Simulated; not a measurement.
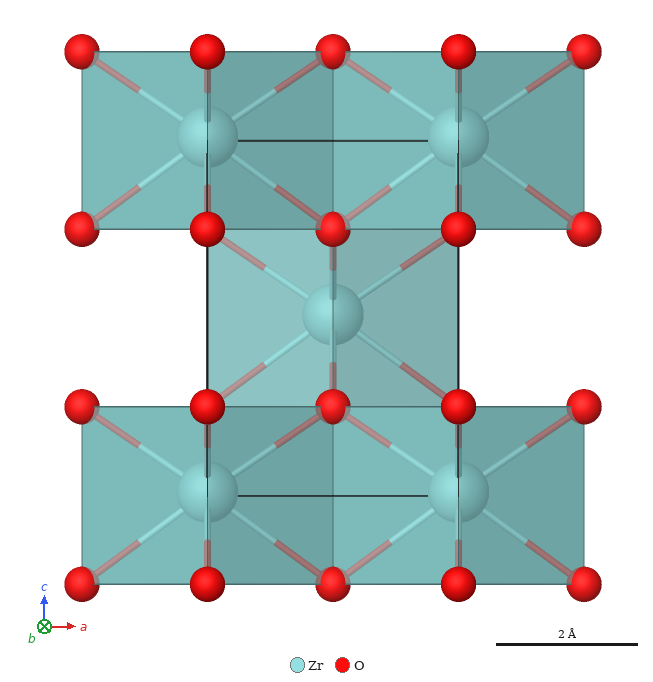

Drawn in the polyhedral manner and seen along the b axis. The conventional unit cell is drawn as a box. Some neighbours outside the box are added.

Size of the cell: a = 3.58 Å, b = 3.58 Å, c = 5.06 Å, α = 90.00°, β = 90.00°, γ = 90.00°.

Treated as bonds: O–Zr up to 2.73 Å (cut-off distances).

The composition is ZrO$_{2}$.

Question: Lattice type?

Answer: Body-centred tetragonal.

Question: Describe the coordination of Zr.

Answer: Eight O in a cubic arrangement at about 2.2 Å. Some metal-metal contacts may not be counted.

Question: Describe the connectivity.

Answer: The bonds build a three-dimensional framework.

The model was built from a structure type known for this compound. The cell was then strained or its atoms displaced on purpose. It was the input of a calculation with the program.

Timing: the PBEsol single point behind this (3 atoms in its input) needed 2.1 s of wall time on 4 threads (processor not recorded). The program was a development build.
